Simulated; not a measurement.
System: CuO, space group P6_3/mmc (No. 194) (cell built by us, not taken from a database).

Structure:
```
CELL_PARAMETERS angstrom
3.17953 0.00000 0.00000
-1.58977 2.75356 0.00000
0.00000 0.00000 4.43149
ATOMIC_POSITIONS crystal
Cu 0.00000 0.00000 0.00000
Cu 0.00000 0.00000 0.50000
O 0.33333 0.66667 0.25000
O 0.66667 0.33333 0.75000
```

Method: plane-wave DFT, no spin polarisation; energies at scaled volumes of the given cell, shape and fractions fixed, counted from the fit's minimum, third-order Birch-Murnaghan fit. Level: PBE.

- k mesh: 10×10×6
- occupations: Fermi–Dirac
- smearing width: 0.05 eV
- potentials: PseudoDojo standard
- wave cutoff: 1252 eV
- density cutoff: 5007 eV

Describe the result: the energy and pressure against volume. The volume takes the values 9.12, 9.31, 9.51, 9.70, 9.89, 10.09, 10.28 Å³/atom.

A third-order Birch–Murnaghan fit gives V0 = 10.04 Å³/atom, B0 = 165 GPa and B′ = 4.7. The energy is 51.87 meV/atom at volume 9.12 Å³/atom and 2.99 meV/atom at 10.28 Å³/atom; the lowest computed point is at volume 10.09 Å³/atom (0.14 meV/atom), and no other minimum shows. The pressure falls from 19.86 GPa at volume 9.12 Å³/atom to −3.79 GPa at 10.28 Å³/atom, and changes sign near 10.04 Å³/atom.

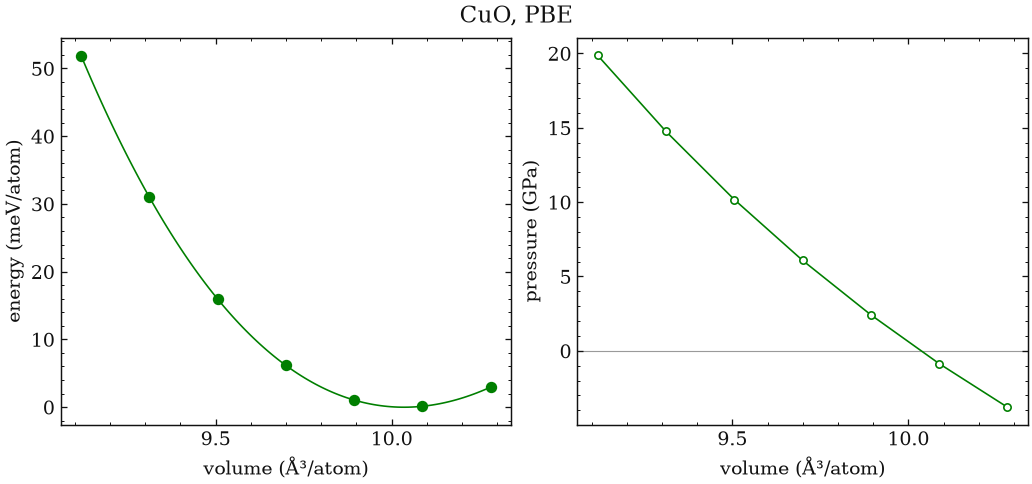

Note: shape and atomic fractions are frozen while scaling, which makes layered, chain and framework solids too stiff.

Run time: the PBE equation of state behind this (4 atoms in its input) took 70 s (wall time) on 2 threads of Intel Xeon Platinum 8259CL (Skylake/Cascade Lake). The host was shared, so the time is rough. The program was a development build.
